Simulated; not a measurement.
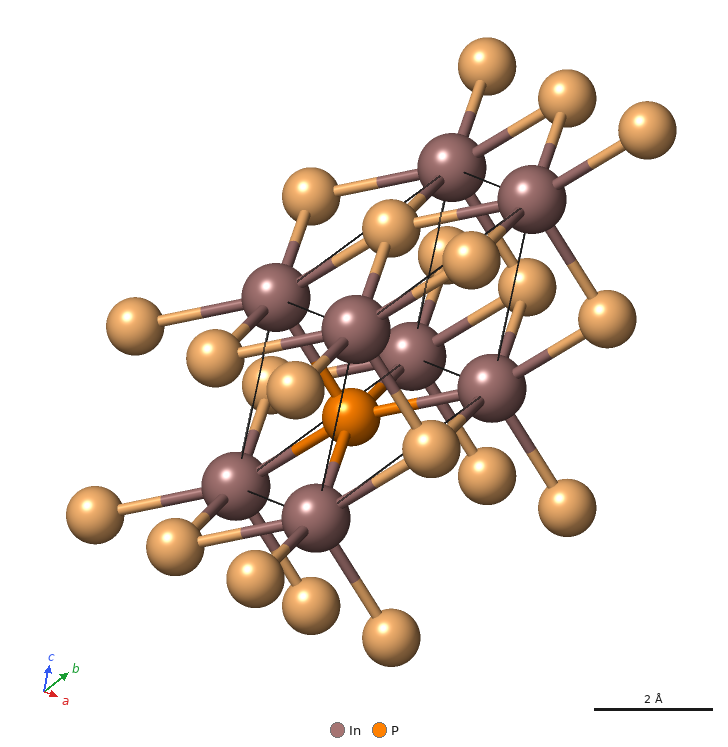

Shown here is a ball-and-stick view of the crystal, taken slightly off an axis. The wireframe shows the simulation cell. Atoms of adjacent cells appear where they bond to atoms in the box, in fainter colours.

```xyz
2
Lattice="0.0000 3.8260 0.0000 3.8260 0.0000 0.0000 1.9130 1.9130 -2.9776" Properties=species:S:1:pos:R:3 pbc="T T T"
In    0.0000    0.0000    0.0000
P     1.9130    1.9130   -0.4288
```

Level of theory and settings: DFT, PAW plane waves, PBE, wavefunction cutoff 420 eV, k-points on an 11×11×11 grid, Fermi-Dirac smearing of 0.1 eV, no spin polarisation.

**What net charge does each kind of atom have (Bader)?**

In +0.89 e; P -0.89 e.

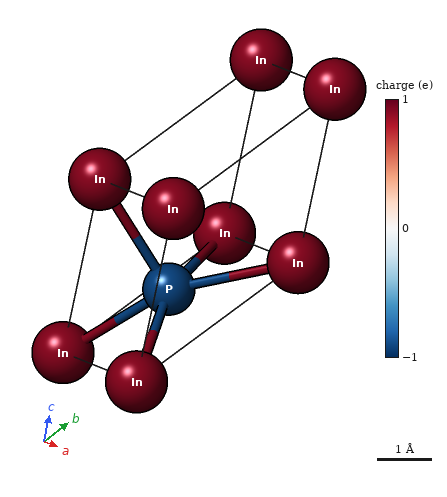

The atoms coloured by those charges.

This is a generated cell, made by putting these elements into a known structure type (the compound may or may not exist in this form), not relaxed. It was run through an electronic-structure code as a DFT input.

Time and hardware: the run behind this (2 atoms in its input) took 29 s of wall time on one thread (processor not recorded). The program was a development build.
